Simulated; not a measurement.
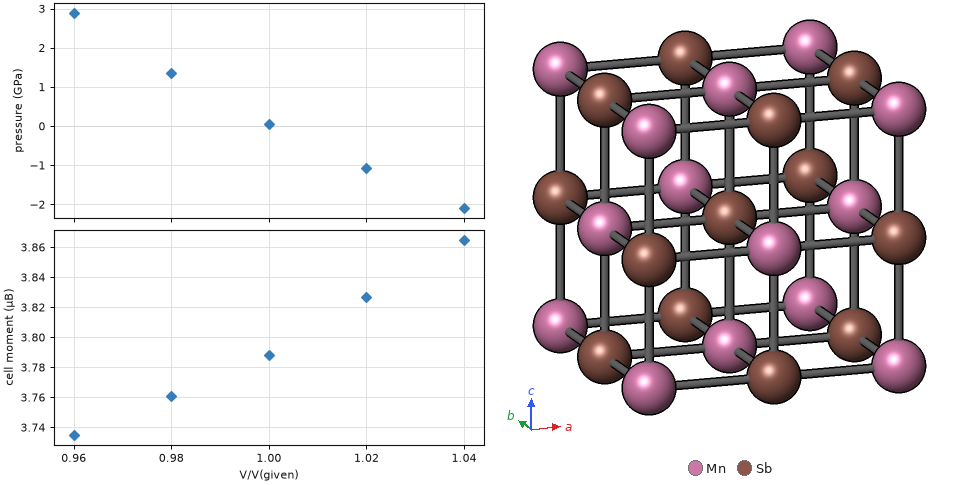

The plot gives the computed pressure and cell moment against V/V(given) for MnSb, space group Fm-3m (No. 225) (cell built by us, not taken from a database). The conventional cell is drawn beside the plot.

Cell as given: a = 3.940 Å, b = 3.940 Å, c = 3.940 Å, α = 60.00°, β = 60.00°, γ = 60.00°; 2 atoms.

Computed with an electronic-structure code: periodic Kohn-Sham DFT of a crystal at fixed atoms, scaled to the stated factor times the given cell; pressure positive in compression. Level: PBE, collinear spin. The state reached is ferromagnetic.

```tsv
setting	value
method	frozen-core PAW
relativity	scalar
k mesh	11×11×11
occupations	Fermi–Dirac
smearing width	0.03 eV
wave cutoff	420 eV
PAW set	soft_2
```

V(given) is 21.62 Å³/atom.

Read off the course of the pressure.

It falls from 2.884 GPa at V/V(given) 0.96 to −2.100 GPa at 1.04, and changes sign near 1.00.

Read off the course of the cell moment.

It rises from 3.735 μB at V/V(given) 0.96 to 3.865 μB at 1.04.

What does the calculation give for the volume at zero pressure from a fit of the pressures?

21.6 Å³/atom.

What does the calculation give for the bulk modulus from that fit?

61.5 GPa.

Keep in mind: no spin-orbit coupling on heavy atoms.

Cost: 5 timed runs behind this (inputs of 2 atoms) took 9.4 to 26 s of wall time each (median 9.6 s), on one thread of Arm Neoverse V2. Launch command: `dft run input.yaml --threads 1 --pin off --max-ram 3072MiB --backend cpu --events-out ev --progress --plain --runs-dir out`. The hosts were shared, and the program was a development build.
